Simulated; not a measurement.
# SnF$_{3}$: what the fields show

Input

```
crystal:
  lattice:
    - [3.7635263065, 0.0, 0.0]
    - [-1.8817631532, 3.2593093892, 0.0]
    - [0.0, 0.0, 6.3433024374]
  atoms:
    - { symbol: Sn, position: [0.0, 0.0, 0.5] }
    - { symbol: F, position: [0.3333333333, 0.6666666667, 0.5] }
    - { symbol: F, position: [0.6666666667, 0.3333333333, 0.3002080084] }
    - { symbol: F, position: [0.6666666667, 0.3333333333, 0.6997919916] }
basis:
  ecutwfc: 420
kpoints:
  mp_grid: { grid: [12, 12, 8] }
hamiltonian:
  xc: pbe
scf:
  occupations: { method: gaussian, width: 0.1 }
output:
  forces: true
  stress: true
  eigenvalues: true
  write_density: true
  write_potential: true
  elf: true
  volumetric_format: npy
relax:
  adjacent_minimum: "off"
  f_tol: 0.01
  max_steps: 80
  cell: { stress_tol: 0.05 }
```

Command:

```sh
dft run input.yaml --threads 1 --pin off --max-ram 2560MiB --backend cpu --events-out ev --progress --plain --runs-dir out
```

Below, planes, directions and counts refer to the conventional cell (a = 3.77 Å, b = 3.77 Å, c = 6.39 Å, α = 90.00°, β = 90.00°, γ = 120.00°).

The fields are those of the relaxed geometry.

Space group P-6m2; a structure generated by program, which may or may not match a known phase; computed without spin polarisation.

Computed with DFT PBE, scalar-relativistic, plane waves, PAW.

Core electrons are frozen (PAW), and the valence fields are smoothed inside the atomic spheres.

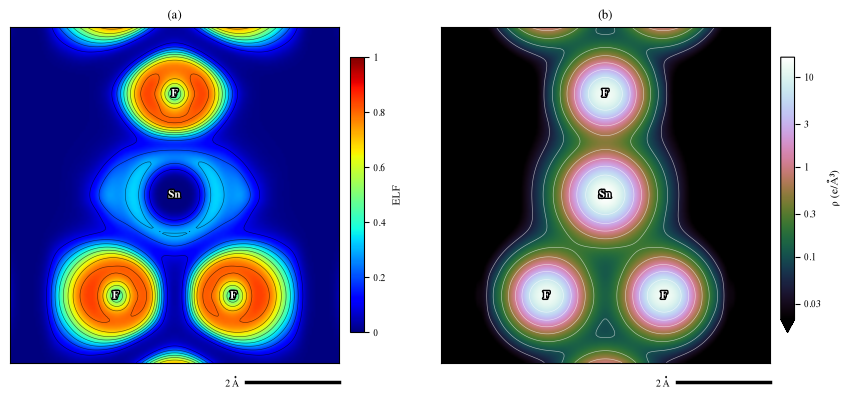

Figure 1. (a) electron localisation function; (b) valence pseudo-density on the (110) plane of the conventional cell.

Read the bonding off the picture.

The section cuts through Sn and F sites.
Sn–F (2.17 Å): the density is about 0.46 e/Å³ at the midpoint; the ELF peaks at about 0.80 in the valence shell of F, 0.6 Å from its nucleus, and drops to about 0.15 between the two atoms: no localised pair shows between them.
Sn–F (2.52 Å): the density is about 0.24 e/Å³ at the midpoint; the ELF is about 0.15 at the midpoint; no shared electron pair shows on this line.
The density dies away to nearly zero in the voids.
The ELF also peaks beside F, away from the bonds: lone-pair regions.

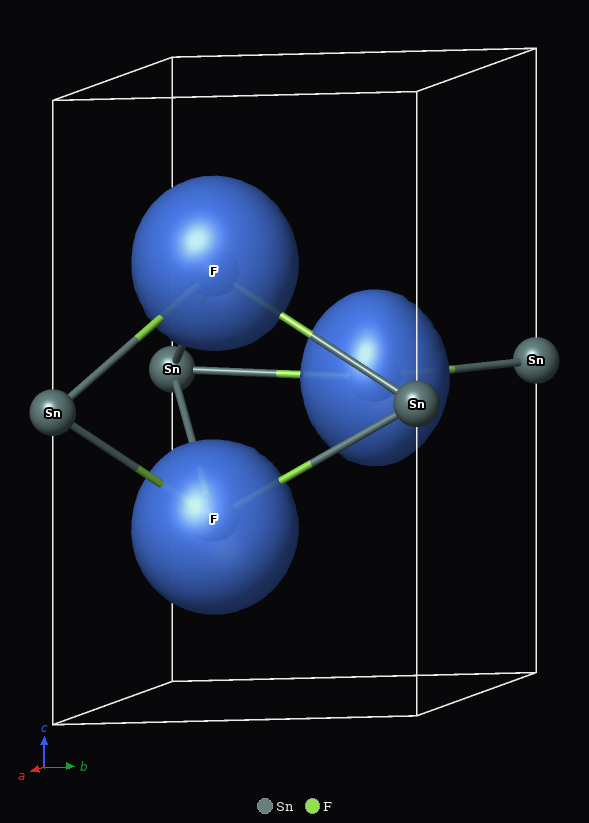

Figure 2. Isosurface of the ELF at 0.65 (blue), seen slightly off an axis. Only the valence region is drawn (cores and ρ < 0.01 e/Å³ removed). Sticks mark near contacts.

Describe the localisation domains.

The ELF exceeds this value in three regions wrapped around F (the valence shell of each), counted in one cell of 4 atoms. Regions shared between cells count once.

Does the calculation give a band gap?

It has no gap at the Fermi level in this calculation.

The PBE cell relaxation behind this (4 atoms in its input) needed 1.8 min of wall time on one thread of AMD EPYC 7R43 (Zen 3), with a peak memory of 0.52 GiB. The host was shared with other jobs. The program was a development build.
